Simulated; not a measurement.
System: BaS, space group Fm-3m (No. 225) (cell built by us, not taken from a database).

Structure:
```
CELL_PARAMETERS angstrom
0.00000 3.13556 3.13556
3.13556 0.00000 3.13556
3.13556 3.13556 0.00000
ATOMIC_POSITIONS crystal
Ba 0.50000 0.50000 0.50000
S 0.00000 0.00000 0.00000
```

Calculation: plane-wave density functional theory, PAW datasets, Gaussian smearing 0.05 eV: equation of state, the given zero-pressure cell scaled in volume with shape and atoms relaxed (as far as symmetry leaves them free). Level: LDA, no spin polarisation. The state reached is without moments.

exact exchange fraction 0; fraction rule fixed; exchange screening 0 1/Å; wave cutoff 420 eV; k mesh 6×6×6.

V(given) is 30.83 Å³/atom.

Describe the result: the energy above the given cell against V/V(given). The V/V(given) takes the values 0.96, 0.98, 1.00, 1.02, 1.04.

The energy above the given cell is 8.51 meV/atom at V/V(given) 0.96 and 7.22 meV/atom at 1.04; the lowest computed point is at V/V(given) 1.00 (0.00 meV/atom). The bulk modulus is 50.9 GPa. The bulk modulus pressure slope is 4.51. The gap on the k mesh is 1.91 eV.

```tsv
V/V(given)	energy above the given cell (meV/atom)
0.96	8.51
0.98	2.06
1.00	0.00
1.02	1.85
1.04	7.22
```

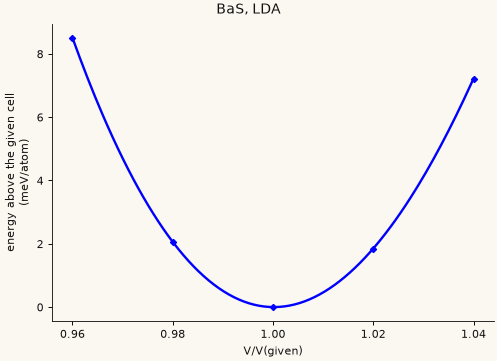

Caveats: no spin-orbit coupling, which matters for these elements.

Timing: 5 of the runs behind this (LDA single point; inputs of 2 atoms) needed 0.46 to 0.5 s of wall time each (median 0.5 s), on 4 threads of Arm Neoverse V1. Launch command: `dft run input.yaml --threads 4 --pin off --max-ram 8192MiB --backend cpu --events-out ev --progress --plain --runs-dir out`. The hosts were shared, so the times are rough. The program was a development build.
